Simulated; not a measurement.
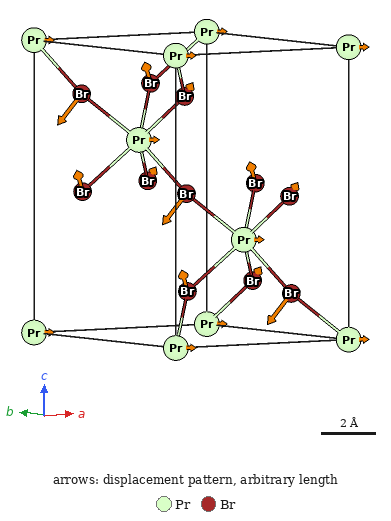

Normal modes of crystalline PrBr3 (a generated structure), space group R32 (No. 155), at the zone centre. The optical levels lie at 51, 61 (×2), 80, 98 (×2), 133, 150 (×2) cm⁻¹. One mode is drawn. The orange arrows give the relative displacements of the atoms. The picture is a ball-and-stick view of the conventional cell (3 times the calculation's cell), seen from a free direction. Lengths and directions refer to the drawn axes.

Level of theory: DFT PBE, scalar-relativistic, plane waves, PAW; 4f electrons in the core of a trivalent norm-conserving potential. Set-up: plane-wave cutoff 660 eV; k-point mesh 6 × 6 × 6; occupations fixed; no spin polarisation.

Frequencies are those without the non-analytic (LO–TO) term.

### To which level does it belong?

The level at 61 cm⁻¹. This is the E mode (doubly degenerate; one member of the set is drawn), optical level 2 of 6, counted from below, infrared- and Raman-active by symmetry. It mainly bends the Br–Pr bonds; the kinetic energy is shared as Br 90 %, Pr 10 %. Its infrared intensity is 0.42 (D/Å)²/amu for the set.

The PBE phonon run behind this took 12 min of wall time on one thread of Intel Xeon at 2.7 GHz, with a peak memory of 2.4 GiB. Command: `dft run input.yaml --threads 1 --pin off --max-ram 2560MiB --backend cpu --events-out ev --progress --plain --runs-dir out`. The host was shared with other jobs. The program was a development build.
